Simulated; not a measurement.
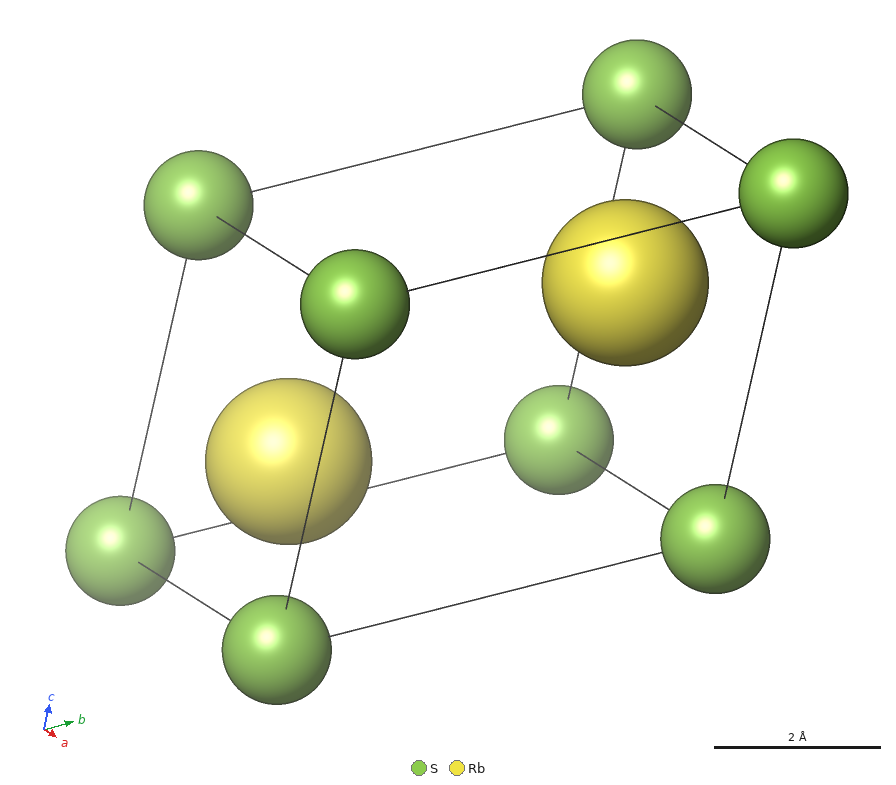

The figure gives a spheres-only picture of the atoms, viewed slightly off an axis. The simulation cell is outlined; an atom on or near a face, edge or corner is repeated at each equivalent position.

```
CELL_PARAMETERS angstrom
0.00000 3.99376 3.99376
3.99376 0.00000 3.99376
3.99376 3.99376 0.00000
ATOMIC_POSITIONS crystal
S 0.00000 0.00000 0.00000
Rb 0.25000 0.25000 0.25000
Rb 0.75000 0.75000 0.75000
```

Method: DFT, PAW plane waves, PBE; E_cut = 420 eV, 6×6×6 k-mesh, Fermi-Dirac smearing of 0.1 eV, no spin polarisation.

**How are the electrons shared out in a Bader analysis?**

Rb +0.75 e; S -1.51 e.

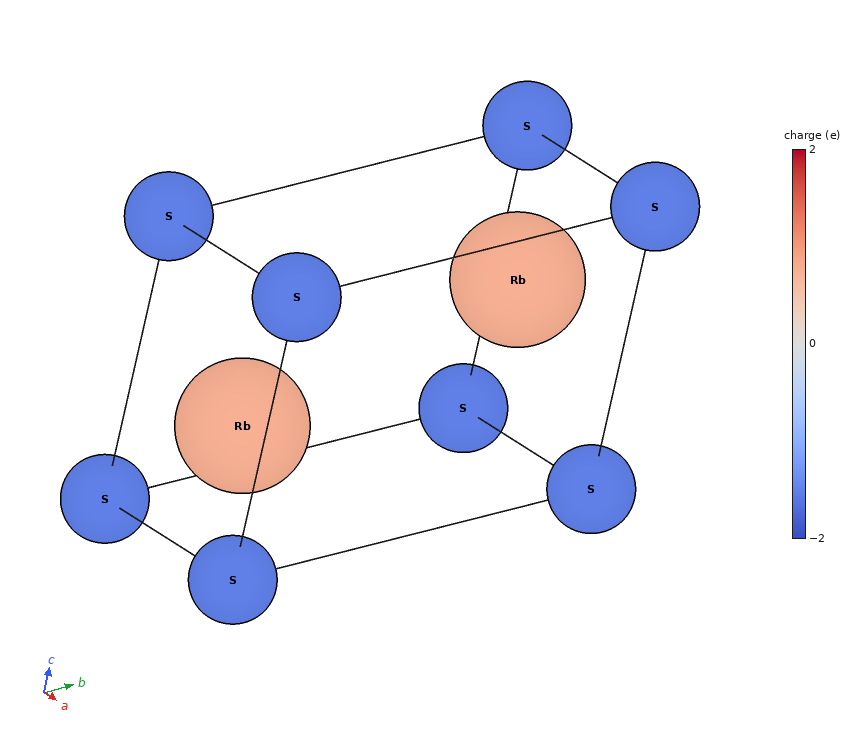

The atoms coloured by those charges.

What is drawn is a generated cell, made by putting these elements into a known structure type (the compound may or may not exist in this form); it hasn't been relaxed. It went into a calculation with the program.

Cost: the run behind this (3 atoms in its input) took 16 s on one thread (processor not recorded). The program was a development build.
